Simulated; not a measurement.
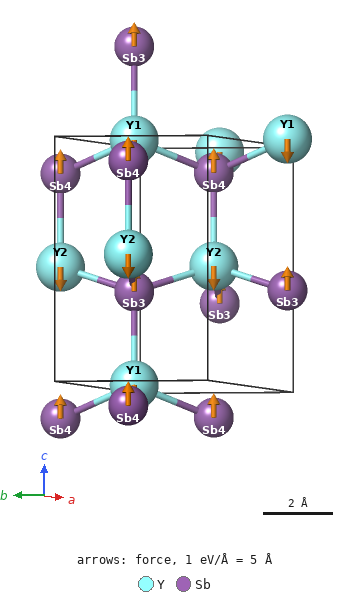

Starting geometry of a crystal of YSb (built on the wurtzite_186 type) (coarse preliminary run) with the computed forces as orange arrows. Style: ball-and-stick. Shown: the cell of the calculation, from a free direction.

Case: wurtzite type (P6_3mc, No. 186).

The calculation used DFT PBE, scalar-relativistic, plane waves, PAW. Set-up: plane-wave cutoff 420 eV; k-point mesh 6 × 6 × 4; occupations gaussian; smearing width 0.1 eV; no spin polarisation; cell and atoms relaxed; force threshold 0.04 eV/Å; at most 70 steps.

### Is this structure relaxed? If not, where do the atoms go?

It isn't relaxed: the largest force vector, on Y atoms, is 0.14 eV/Å. The atoms end up moving mostly along the starting forces (cosine between the two patterns 1.00). The largest moves relative to the cell, 0.36 Å, are those of Y1, Y2, Sb3 and Sb4. Y2 goes along −c. Largest moves by element: Y 0.36 Å, Sb 0.36 Å. The volume changes by +18.9 %, with a = b 4.478 → 5.278 Å (+17.9 %), c 7.171 → 6.134 Å (−14.5 %). Some distances before and after: Y1–Sb3 4.431 → 3.067 Å, Y1–Sb4 2.720 → 3.047 Å, Y1–Sb3 (another image) 2.740 → 3.067 Å. New bonds form: Y1–Sb3 (4.43 → 3.07 Å), Y2–Sb4 (4.43 → 3.07 Å). Among the angles between lasting bonds that change: Y1–Sb3–Y2 108.1° → 90.0°, Sb3–Y1–Sb4 108.1° → 90.0°, Y2–Sb3–Y2 110.8° → 120.0°. The space group (tolerance 0.01 Å) goes from P6_3mc (No. 186) to P6_3/mmc (No. 194). After 8 accepted moves (10 points after the start) the energy has fallen by 763 meV per atom. The largest force component goes from 0.14 to 0.00057 eV/Å. The pressure goes from 19.05 to 0.11 GPa. At 2 points the geometry stayed and the basis and grid were re-selected for the new cell (energy shift of 11.3 meV per atom at most each time). Cost: 67 s on 1 thread of Intel(R) Xeon(R) Platinum 8488C (Sapphire Rapids), with other jobs on the host, peak memory 0.47 GiB.
